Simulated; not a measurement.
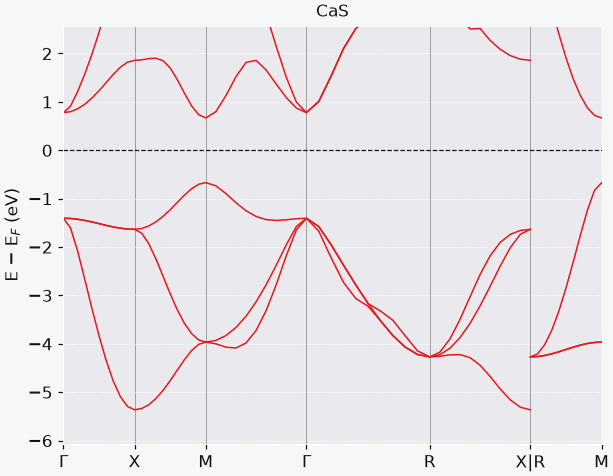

Band structure. Energies are counted from the Fermi level.

**What lattice type does the k path imply?**

A simple cubic lattice: the path Γ–X–M–Γ–R–X|R–M runs through the special points of its Brillouin zone.

The material is CsCl-type CaS, space group Pm-3m, 2 atoms in the cell, relaxed with r2SCAN; cubic a = 3.477 Å.

Level of theory: PBE, built-in PAW set, no spin polarisation, no spin-orbit coupling, 8×8×8 k mesh, 420 eV cutoff.

**Metal, semiconductor or insulator, and what is the gap?**

The bands leave a gap. The gap along this path is 1.34 eV and direct: both edges lie at M.

**What are the direct gaps at M, Γ and X?**

The direct gaps are 1.34 eV at M, 2.18 eV at Γ and 3.49 eV at X.

LDA, GGA and most meta-GGA functionals understate gaps. The usual form of CaS is rocksalt.

The PBE band structure behind this (2 atoms in its input) took 0.93 s of wall time on 2 threads of AMD EPYC 7R43 (Zen 3), with a peak memory of 0.34 GiB. The host was shared, and the program was a development build.
